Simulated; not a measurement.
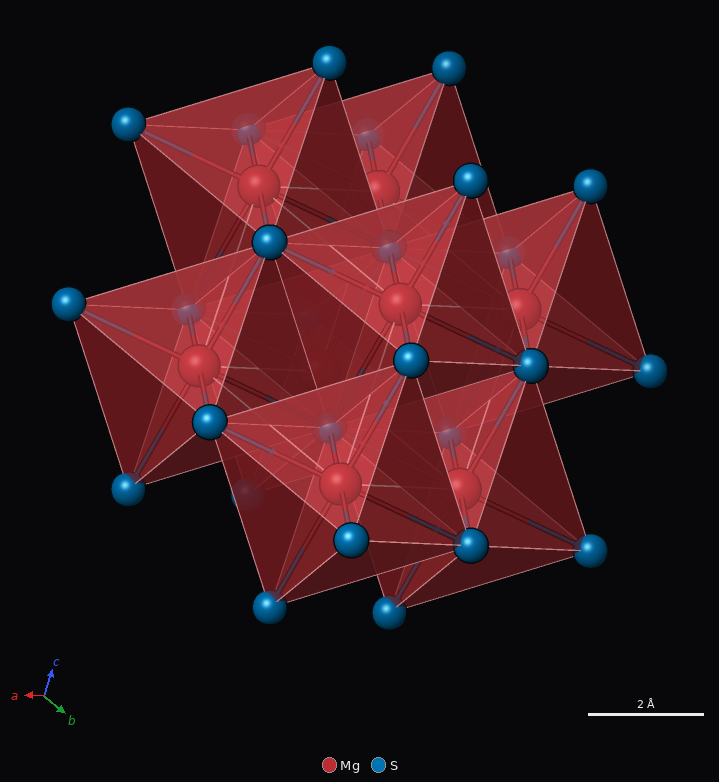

*The structure as given in the input (polyhedral view of the reduced cell, seen at an oblique angle; polyhedra are completed across the faces of the cell).*

**Run report: MgS, band-structure calculation**

The run: band-structure calculation of MgS (I4/mmm, 2 atoms in the cell). Method and program: DFT, r2SCAN, plane waves, PAW, no spin polarisation.

The structure was built on a prototype by a generator. The geometry comes from this level: r2SCAN (a point of a series of strains). It belongs to a series of runs on one base structure; here: uniaxial_z strain +0.3%.

Input:
```yaml
crystal:
  lattice:
    - [0.0, 2.601517937, 2.6098427944]
    - [2.601517937, 0.0, 2.6098427944]
    - [2.601517937, 2.601517937, 0.0]
  atoms:
    - { symbol: Mg, position: [0.0, 0.0, 0.0] }
    - { symbol: S, position: [0.5, 0.5, 0.5] }
kpoints:
  mp_grid: { grid: [8, 8, 8] }
  band_path:
    path:
      - [0.0, 0.0, 0.0]
      - [0.5, 0.0, 0.5]
      - [0.625, 0.25, 0.625]
      - [0.375, 0.375, 0.75]
      - [0.5, 0.5, 0.5]
      - [0.5, 0.25, 0.75]
    npoints: 1
hamiltonian:
  xc: r2scan
scf:
  occupations: { method: fixed }
  n_extra_bands: 4
output:
  forces: true
  stress: true
  eigenvalues: true
  write_density: true
  write_potential: true
  elf: true
  volumetric_format: npy
```

Run as:
```bash
dft run input.yaml --threads 4 --pin off --max-ram 3686MiB --backend cpu --events-out ev --progress --plain --runs-dir out
```

Log:
```
scf.n_extra_bands = 4 over 8 filled bands (N_el = 16.0): the run solves 12 bands
Engine: dft, aarch64-unknown-linux-gnu
Pseudopotentials: kind: paw
Pseudopotential: Mg, paw, valence charge 10, recommended cutoff 500 eV (meta_gga), Mg.paw
Pseudopotential: S, paw, valence charge 6, recommended cutoff 500 eV (meta_gga), S.paw
Functional definition: r2SCAN
  parameter k0 = 0.174
  parameter k1 = 0.065
  parameter a1 = 4.9479
  exchange = r2scan_x(k0 = k0, k1 = k1, a1 = a1)
  correlation = r2scan_c
Crystal: 2 atoms, lattice volume = 35.326 Å³
Basis set: ecut = 500 eV, 893 PW (Γ), exchange–correlation on 108×108×108 points (64 copies of the dense FFT grid, shifted against one another)
Bands: 12, of which v1, the nominal top of the filled ones, is band 8 counted from 1 (7 counted from 0)
Symmetry: 16 space group operations
Space group: I4/mmm (ITA 139), of the structure as read, at distance tolerance 3.3e-5 Å
k-points: 59 of 512
Non-local potential: Mg, projectors of the file, l = 0: 3, l = 1: 2, l = 2: 1
Non-local potential: S, projectors of the file, l = 0: 2, l = 1: 2, l = 2: 2
PAW form: soft (Blöchl's): semilocal exchange-correlation on the pseudo side does not see the compensation charge
PAW frozen core: Mg, regenerated for the run's functional (the file was generated under x = pbe(κ = 0.804, μ = 0.2195149727645171), c = pbe(β = 0.06672455060314922))
PAW frozen core: S, regenerated for the run's functional (the file was generated under x = pbe(κ = 0.804, μ = 0.2195149727645171), c = pbe(β = 0.06672455060314922))
PAW one-centre angular grid: Mg, 302 points (default); XC on 224 Gauss nodes
PAW one-centre angular grid: S, 302 points (default); XC on 160 Gauss nodes
Initial density: superposition of atomic densities (neutral atoms: chi_scale 0, normalization atom), corrected by the library's trained network
Initial wavefunctions: pseudopotential atomic-orbital guess
Functional: x = r2scan, c = r2scan; τ floored in thin density (d = 2e-4 eV/Å³)
SCF iter   1: F=—  HF=-2835.529834 eV  |F-HF|=—  |Δ(HF+E_count)|=         —  Δρ=7.01e-3  dr2=6.64e-3  dr2_τ=7.29e-3  ethr=1.77e-3  ⟨swp⟩=4.8  Hψ=3900  notcnv=0  defer=106
preconditioner: auto → none  [insulator: Δε(μ)=3.377 eV  Ē_g=12.597 eV  n_scr=8 (ndim 8)  ℏωp=17.7 eV  f_vac=0.000  ε∞_Penn≈3.0]
SCF iter   2: F=—  HF=-2835.575620 eV  |F-HF|=—  |Δ(HF+E_count)|=   4.58e-2  Δρ=2.90e-3  dr2=2.13e-3  dr2_τ=5.23e-5  ethr=4.15e-5  ⟨swp⟩=2.2  Hψ=1791  notcnv=0  defer=108
SCF iter   3: F=—  HF=-2835.575925 eV  |F-HF|=—  |Δ(HF+E_count)|=   3.05e-4  Δρ=8.52e-4  dr2=2.11e-4  dr2_τ=2.03e-5  ethr=1.33e-5  ⟨swp⟩=2.1  Hψ=1037  notcnv=0  defer=117
SCF iter   4: F=—  HF=-2835.575877 eV  |F-HF|=—  |Δ(HF+E_count)|=   4.83e-5  Δρ=1.51e-4  dr2=4.64e-6  dr2_τ=4.78e-7  ethr=1.32e-6  ⟨swp⟩=2.1  Hψ=1005  notcnv=0  defer=113
SCF iter   5: F=—  HF=-2835.575880 eV  |F-HF|=—  |Δ(HF+E_count)|=   3.21e-6  Δρ=1.24e-5  dr2=1.83e-8  dr2_τ=3.76e-9  ethr=2.90e-8  ⟨swp⟩=2.5  Hψ=1170  notcnv=0
SCF iter   6: F=-2835.575880 eV  HF=-2835.575880 eV  |F-HF|=7.50e-9  |Δ(HF+E_count)|=   2.53e-8  Δρ=5.07e-6  dr2=9.16e-9  dr2_τ=4.00e-10  ethr=1.14e-10  ⟨swp⟩=7.1  Hψ=4775  notcnv=0
SCF 1 converged in 6 iterations: F = -2835.575880 eV  dr2 = 9.16e-9
  greatest PAW one-centre occupation: 1.000 electrons in one spin orbital (limit 2), on the Mg atom at site 0 (counted from 0), in its partial waves of l = 0
NSCF: frozen V_eff on 6 k-points
SCF converged after 6 iterations
Free energy (F): -2835.575880 eV
Harris-Foulkes:  -2835.575880 eV  (|F-HF|=7.50e-9)
Internal energy: -2835.575880 eV  (E = F + TS)
E sigma→0 (E₀):  -2835.575880 eV
Fermi energy:    6.133125 eV
--- Per-component energies (eV) ---
  E_band       = -349.932942
  E_kinetic    = 184.816054
  E_local      = -1668.688713  (includes V_loc(G=0)·N_el)
  E_nonlocal   = 123.577435
  E_hartree    = 594.471830
  E_xc         = -120.686635
  E_vxc        = -136.204293  (∫ρ·V_xc dr)
  E_paw        = -906.251149  (= ΣΔE_a)
  E_vpaw       = -49.361407  (= ΣTr[D̂ρ^β])
  E_aug_tail   = -0.000001  (compensation charges beyond the density's cutoff)
  E_vtau       = 6.986062  (kinetic-family band-sum trace: ∫τ·v_τ [+ j·A + Jᵃ·Aᵃ] dr)
  E_ewald      = -1042.678726
  E_core_change = -0.135975  (= ΣΔE_core)
  E_smearing   = -0.000000  (= −TS)
  E_closure    = -0.000000  (closes the sum)
  Σ components = -2835.575880   (vs F -2835.575880, Δ=0.00e0)
--- Forces (eV/Å), atoms counted from 1 ---
  atom   1  Mg    -0.00000000     0.00000000     0.00000000
  atom   2  S      0.00000000     0.00000000    -0.00000000
  max |Σ_I F_I| component: 2.96e-30 eV/Å
--- Stress (GPa, compression-positive) ---
       -0.136399       0.000000       0.000000
        0.000000      -0.136399       0.000000
        0.000000       0.000000      -0.471198
  P = ⅓ Tr σ = -0.2480 GPa (-2.480 kbar)
--- Band table (eV; the first three rows and the last of 59) ---
  k-point 0: bands = ["-71.4342", "-36.5335", "-36.5323", "-36.5323", "-7.0440", "6.1192", "6.1192", "6.1331", "10.7388", "14.5858", "14.6199", "14.6199"]
  k-point 1: bands = ["-71.4342", "-36.5341", "-36.5329", "-36.5324", "-6.8885", "5.1151", "6.0155", "6.0215", "11.4922", "14.3479", "14.8560", "14.8821"]
  k-point 2: bands = ["-71.4340", "-36.5361", "-36.5334", "-36.5327", "-6.4694", "3.3370", "5.7870", "5.7881", "11.8237", "14.5014", "14.5398", "15.2243"]
  k-point 58: bands = ["-71.4338", "-36.5392", "-36.5347", "-36.5347", "-5.3441", "1.8723", "4.4149", "4.4149", "9.5917", "11.0472", "19.2225", "19.4167"]
```

File bands.tsv:
```
# k_distance	band_0	band_1	band_2	band_3	band_4	band_5	band_6	band_7	band_8	band_9	band_10	band_11
# fermi_ev = 6.133125
# lock_threshold_ev = 1e-6
# [0, 0, 0] at k_distance = 0.000000
# [0.5, 0, 0.5] at k_distance = 1.207600
# [0.625, 0.25, 0.625] at k_distance = 1.633870
# [0.375, 0.375, 0.75] at k_distance = 2.372979
# [0.5, 0.5, 0.5] at k_distance = 3.110908
# [0.5, 0.25, 0.75] at k_distance = 3.963449
# levels_relative_to = fermi_ev
# free_energy_ev = -2835.575880
# largest_residual_norms_ev = 4.545e-4 4.675e-4 4.520e-4 4.617e-4 1.965e-3 1.229e-3 1.510e-3 1.883e-3 8.695e-4 1.818e-3 1.630e-3 1.202e-3
0.000000	-77.567305	-42.666664	-42.665439	-42.665439	-13.177080	-0.013896	-0.013896	0.000000	4.605647	8.452629	8.486739	8.486739
1.207600	-77.566949	-42.671163	-42.669057	-42.667898	-11.464862	-4.257822	-1.746828	-1.718606	3.440877	4.903226	13.122862	13.292026
1.633870	-77.566935	-42.670211	-42.669975	-42.667762	-11.467384	-3.747816	-3.195712	-1.408326	4.536865	7.294359	10.372648	10.888537
2.372979	-77.566940	-42.671402	-42.669197	-42.667277	-11.473945	-3.748276	-3.199436	-1.394932	4.556464	7.316713	10.372275	10.872283
3.110908	-77.567017	-42.672397	-42.667041	-42.666240	-11.843990	-4.866713	-0.633227	-0.623888	5.200000	7.461775	7.496212	11.236478
3.963449	-77.566925	-42.670699	-42.669489	-42.667942	-11.424738	-3.272749	-3.270476	-2.352166	5.906530	8.582029	8.596699	8.795143
```

File rho_z.tsv:
```
# z_ang	rho[e/angstrom^3]
# format = dft-planar-average/11
# lattice	0.000000000	2.601517937	2.609842794
# lattice	2.601517937	0.000000000	2.609842794
# lattice	2.601517937	2.601517937	0.000000000
# sites	2
# site	12	0.000000000	0.000000000	0.000000000
# site	16	2.601517937	2.601517937	2.609842794
0.000000	1.165161e0
0.136263	1.068385e0
0.272526	8.268004e-1
0.408789	5.523710e-1
0.545052	3.462928e-1
0.681315	2.459168e-1
0.817578	2.285088e-1
0.953841	2.520158e-1
1.090104	2.868694e-1
1.226367	3.190987e-1
1.362630	3.419096e-1
1.498893	3.531540e-1
1.635156	3.556704e-1
1.771419	3.548534e-1
1.907682	3.548534e-1
2.043946	3.556704e-1
2.180209	3.531540e-1
2.316472	3.419096e-1
2.452735	3.190987e-1
2.588998	2.868694e-1
2.725261	2.520158e-1
2.861524	2.285088e-1
2.997787	2.459168e-1
3.134050	3.462928e-1
3.270313	5.523710e-1
3.406576	8.268004e-1
3.542839	1.068385e0
```

File v_z.tsv:
```
# z_ang	v_es[eV]	v_tot[eV]
# format = dft-planar-average/11
# xc	r2scan
# density_cutoff_ev	2000
# datasets	Mg=:simpson_from_first_knot:soft:shift=0	S=:simpson_from_first_knot:soft:shift=0
# lattice	0.000000000	2.601517937	2.609842794
# lattice	2.601517937	0.000000000	2.609842794
# lattice	2.601517937	2.601517937	0.000000000
# sites	2
# site	12	0.000000000	0.000000000	0.000000000
# site	16	2.601517937	2.601517937	2.609842794
0.000000	-4.740615e-1	-8.845633e0
0.136263	-1.508926e-1	-8.668887e0
0.272526	7.483849e-1	-8.019127e0
0.408789	2.026236e0	-6.924595e0
0.545052	3.386554e0	-5.686946e0
0.681315	4.505818e0	-4.672028e0
0.817578	5.081543e0	-4.357427e0
0.953841	4.975187e0	-4.886777e0
1.090104	4.347559e0	-5.951125e0
1.226367	3.551899e0	-7.159795e0
1.362630	2.893736e0	-8.151621e0
1.498893	2.480586e0	-8.847463e0
1.635156	2.272915e0	-9.322459e0
1.771419	2.192004e0	-9.545144e0
1.907682	2.192004e0	-9.545144e0
2.043946	2.272915e0	-9.322459e0
2.180209	2.480586e0	-8.847463e0
2.316472	2.893736e0	-8.151621e0
2.452735	3.551899e0	-7.159795e0
2.588998	4.347559e0	-5.951125e0
2.725261	4.975187e0	-4.886777e0
2.861524	5.081543e0	-4.357427e0
2.997787	4.505818e0	-4.672028e0
3.134050	3.386554e0	-5.686946e0
3.270313	2.026236e0	-6.924595e0
3.406576	7.483849e-1	-8.019127e0
3.542839	-1.508926e-1	-8.668887e0
```

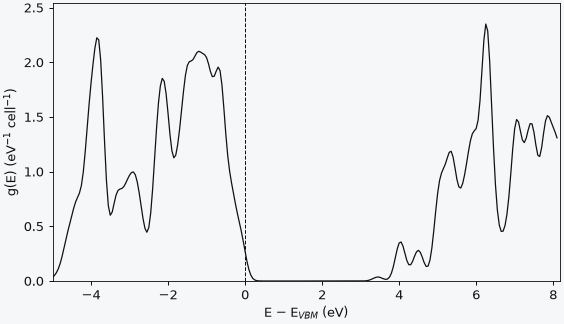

*Density of states (the curve is built from the levels of the k mesh with Gaussians 0.3 eV wide, which also blur the band edges), with energies from the valence-band top.*

There is a gap of 3.44 eV on the k-point mesh. Small ripples come from the finite k-point mesh.

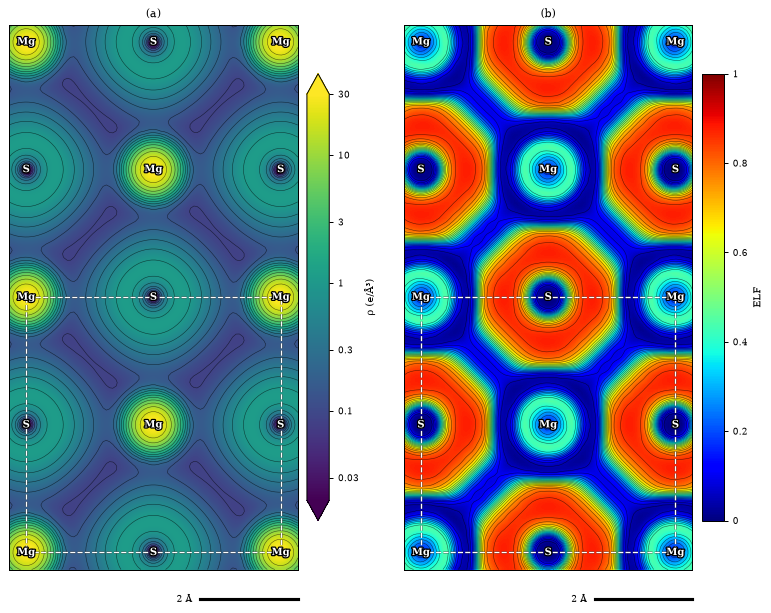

*(a) valence pseudo-density; (b) ELF on the (100) plane of the conventional cell.*

Atoms in the plane: Mg and S. Away from the nuclei the density in this plane falls to 0.08 e/Å³ at its lowest. The plotted fields are those of the smooth pseudo-waves, so they aren't physical inside the PAW spheres.

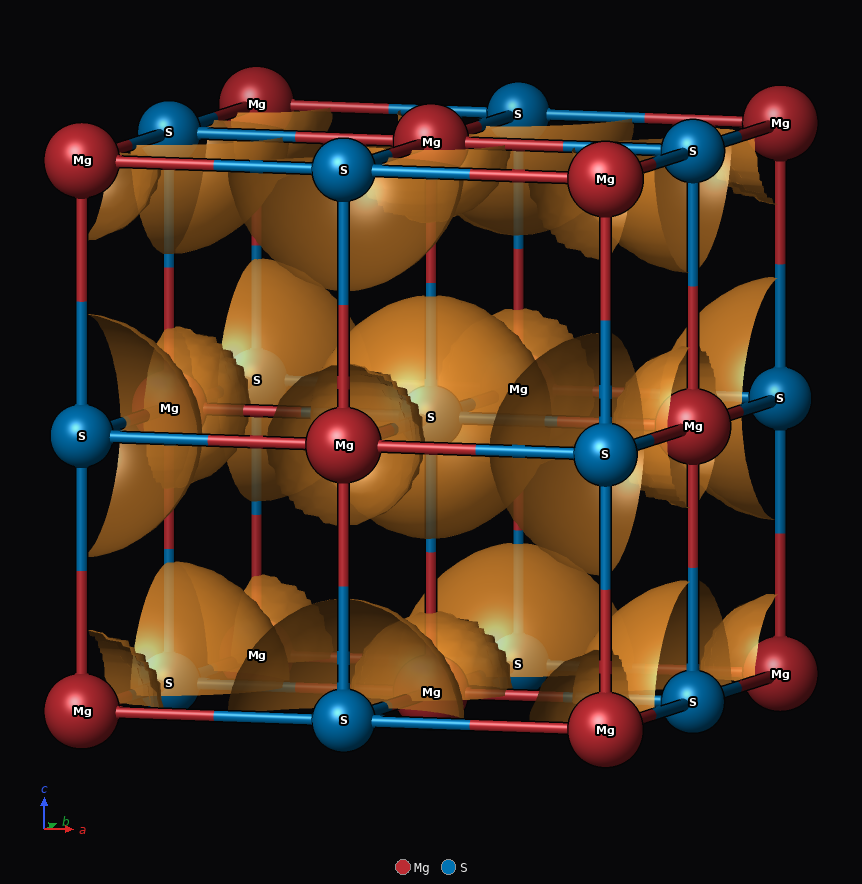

*Isosurface of the valence charge density (pseudo) at 0.4 e/Å³ (orange), seen slightly off an axis. Sticks mark near contacts. The outline is the cell set on symmetry axes.*

At this value the density breaks into separate islands; it holds about 75 % of the electrons treated as valence (semicore included). It is pinched off along the Mg–S (2.60 Å) contacts. On the grid the lowest density along these lines, outside the cores, is 0.17 e/Å³ (Mg–S, 2.60 Å).

Key numbers:

- outcome: converged
- space group (tolerance 0.01 Å): I4/mmm (139)
- electrons treated: 16
- free energy: −2835.5759 eV
- Fermi energy: 6.133 eV
- gap on the k-point mesh: 3.44 eV
- pressure: −0.25 GPa
- largest force (length of the vector): under 0.001 eV/Å
- hardware: 4 threads of an Arm (aarch64) CPU, shared host
- wall time: 1.7 s (CPU time 6 s)
- peak memory: 0.39 GiB
